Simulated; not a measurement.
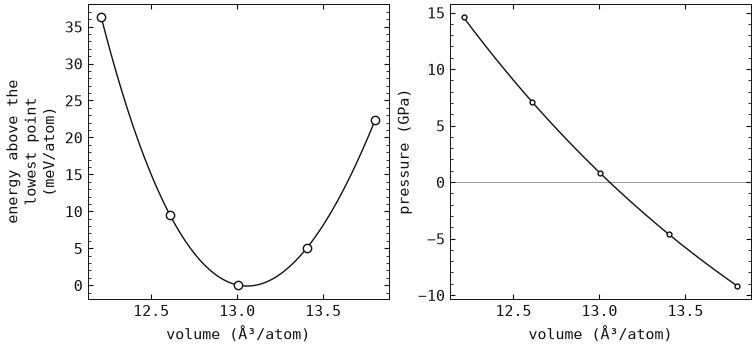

The plot gives the computed energy above the lowest point and pressure against volume for PrO₂, space group Fm-3m (No. 225) (one of a set of cubic test structures, which need not be the stable phase).

Calculation (development build): equation of state of a cubic crystal from periodic Kohn-Sham density functional theory without spin, third-order Birch-Murnaghan fit to the free energies; pressure of the converged LAPW basis. Level: r2SCAN.

structure type fluorite; atoms in cell 3; space group number 225; lattice centring face-centred primitive; k mesh 11×11×11; occupation method Fermi–Dirac; occupation width 0.1 eV; datasets all-electron LAPW; density tolerance 1e−09 eV; bands 33; dirac inner shells no; nucleus point; search for lower states default.

**Give the fitted equation-of-state parameters.**

A third-order Birch–Murnaghan fit gives V0 = 13.06 Å³/atom, B0 = 187 GPa and B′ = 4.4.

**Read off the course of the pressure.**

It falls from 14.6 GPa at volume 12.21 Å³/atom to −9.2 GPa at 13.80 Å³/atom, and changes sign near 13.06 Å³/atom.

Limits of the calculation: open f shell treated without spin; open f shell, state may not be the lowest.
